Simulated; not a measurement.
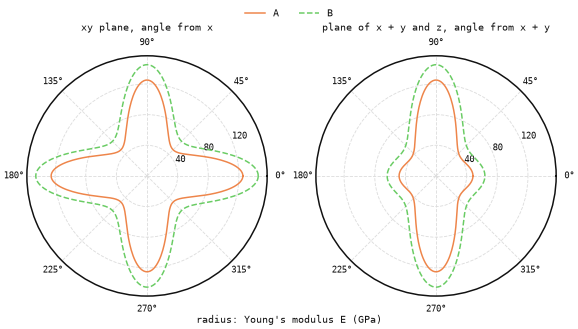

The figure compares two calculations of the directional Young's modulus. The first is for PbS, space group Fm-3m (No. 225) (cell built by us, not taken from a database).

Cell as given: a = 4.174 Å, b = 4.174 Å, c = 4.174 Å, α = 60.00°, β = 60.00°, γ = 60.00°; 2 atoms.

Computed with an electronic-structure code: plane-wave density functional theory, PAW datasets, Gaussian smearing 0.05 eV: elastic constants from the stress of strained cells with relaxed atoms, Voigt order in the Cartesian frame of the cell vectors, engineering shear strains. Level: PBEsol, no spin polarisation.

```json
{"setting": "PAW set", "value": "soft_2"}
{"setting": "wave cutoff", "value": "420 eV"}
{"setting": "k mesh", "value": "10×10×10"}
{"setting": "symmetry use", "value": "detected"}
```

In the second, S is replaced by Te on all its sites, which gives TePb in the same structure (cell of 33.43 Å³/atom against 25.71). The second calculation uses k mesh 8×8×8.

> Which of A and B is the second calculation, and what did the change do?

A. The bulk modulus falls from 60.1 to 44.9 GPa (−25 %), the shear modulus falls from 33.0 to 27.1 GPa (−18 %), the least Young's modulus over all directions falls from 53.8 to 40.0 GPa (−26 %) and the largest falls from 145.2 to 125.2 GPa (−14 %).

Cost: of two timed runs behind this (PBEsol elastic-constant; inputs of 2 atoms), the shorter took 10 s of wall time and the longer 11 s, on 4 threads (processor not recorded). The program was a development build.
